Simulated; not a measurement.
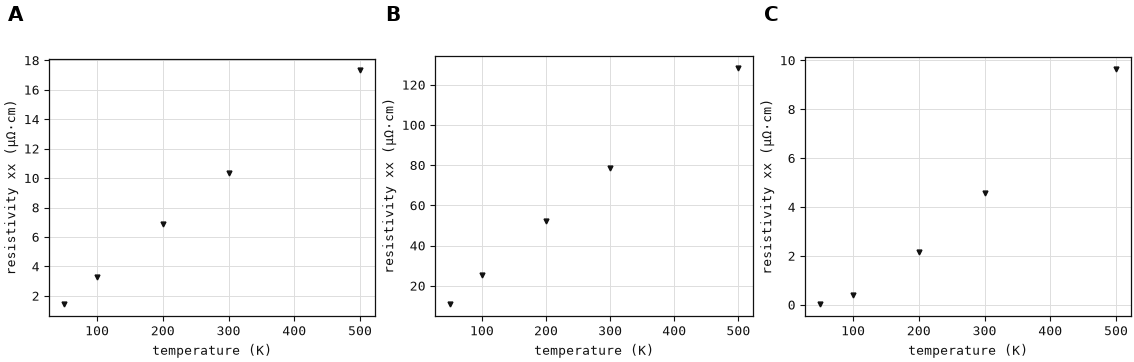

Each panel shows the resistivity xx against temperature for one of these solids: La, Fm-3m (No. 225), 36.6 Å³/atom; Pb, Fm-3m (No. 225), 30.3 Å³/atom; ZrB₂, P6/mmm (No. 191), 10.3 Å³/atom.

Calculation: plane-wave density functional theory, PAW datasets, Methfessel-Paxton smearing 0.2 eV: resistivity and Hall coefficient from the Boltzmann equation with scattering by harmonic phonons alone, displaced supercell. Level: PBE, no spin polarisation.

Match the panels to the solids.

A is Pb (resistivity xx from 1.4 μΩ·cm to 17.3 μΩ·cm); B is La (resistivity xx from 11 μΩ·cm to 129 μΩ·cm); C is ZrB₂ (resistivity xx from 0.022 μΩ·cm to 9.639 μΩ·cm).

For La, limits of the calculation: no spin-orbit coupling, which matters for these elements; not converged in the fine mesh; small supercell, couplings not converged in it.

For Pb, limits of the calculation: no spin-orbit coupling, which matters for these elements; not converged in the fine mesh; small supercell, couplings not converged in it.

For ZrB₂, limits of the calculation: not converged in the fine mesh; small supercell, couplings not converged in it.

Run times: 3 timed runs behind this (PBE phonon) needed 42 s to 3.4 min of wall time each, on 8 threads of various Arm Neoverse and Intel Xeon processors. Launch command of the longest: `dft run input.yaml --threads 8 --pin off --max-ram 16384MiB --backend cpu --events-out ev --progress --plain --runs-dir out`. The hosts were shared with other jobs. The program was a development build.
